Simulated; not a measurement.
# YP (rocksalt): from the first guess to the electronic structure

Task: find the zero-pressure cell of YP (rocksalt) and describe its electrons.

Program: an electronic-structure code. Level of theory: DFT PBEsol, scalar-relativistic, plane waves, PAW. These are calculated values, not measurements.

## 1. The structure to begin with

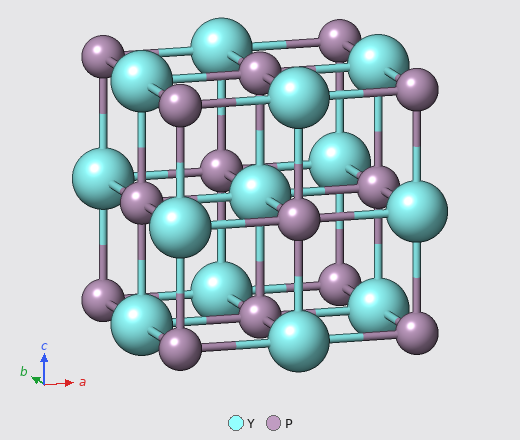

Start, viewed slightly off an axis; yttrium light teal, phosphorus pink. Atoms on the faces are drawn again on the opposite ones. The cell drawn here is the conventional one, which holds 4 of the cells typed in the input.

Structure file:

```xyz
2
Lattice="0.0000 2.8404 2.8404 2.8404 0.0000 2.8404 2.8404 2.8404 0.0000" Properties=species:S:1:pos:R:3 pbc="T T T"
Y     2.8404    2.8404    2.8404
P     0.0000    0.0000    0.0000
```

## 2. At the starting volume

File input.yaml:

```yaml
crystal:
  lattice:
    - [0.0, 2.8404047015, 2.8404047015]
    - [2.8404047015, 0.0, 2.8404047015]
    - [2.8404047015, 2.8404047015, 0.0]
  atoms:
    - { symbol: "Y", position: [0.5, 0.5, 0.5] }
    - { symbol: P, position: [0.0, 0.0, 0.0] }
basis:
  ecutwfc: 420
  ecutrho_ratio: 4
kpoints:
  mp_grid: { grid: [10, 10, 10] }
hamiltonian:
  xc: pbesol
scf:
  occupations: { method: gaussian, width: 0.05 }
output:
  forces: true
  stress: true
  eigenvalues: true
```

The run is started by

```
$ dft run input.yaml --threads 4 --pin off --max-ram 4096MiB --backend cpu --events-out ev --progress --plain --runs-dir out
```

The runs that follow: Next volume: 22.391 Å³/atom; Volume 21.999 Å³/atom; Bands and density of states at the final cell.

Before running it: what results should come out? Wanted: space group; conventional cell; volume; pressure; gap; states at the Fermi level.

The runs gave:

| quantity | value |
| --- | --- |
| space group | Fm-3m (No. 225) |
| conventional cell | a = 5.604 Å, b = 5.604 Å, c = 5.604 Å, α = 90.00°, β = 90.00°, γ = 90.00° |
| volume | 21.999 Å³/atom |
| pressure | -0.03 GPa |
| gap | none (metal) |
| states at the Fermi level | 0.20 per eV per cell |

What this shows: From the first run shown, the volume went from 22.92 to 22.00 Å³/atom (-4.0 %) in 3 runs, where the pressure is zero within 0.03 GPa. There is no gap at this level of theory, though with only 0.2 states per eV per cell at the Fermi level; the largest share of the states at the Fermi level is P 3p (56 % of the projected weight, then Y 4d with 44 %). Measured lattice constant a of YP: 5.661 Å (a printed reference work (data compilation, original work of 1963)). This calculation gives 5.604 Å (-1.0 %). The calculation is for 0 K without zero-point motion.

**Sources of the measured values.**

A printed reference work (data compilation, original work of 1963) reports, for a bulk crystal of YP: lattice constant a 5.661 Å.

Cost: 4 timed runs behind this (PBEsol single point; inputs of 2 atoms) took 1.1 to 3.5 s of wall time each, on 4 threads (processor not recorded). The program was a development build.
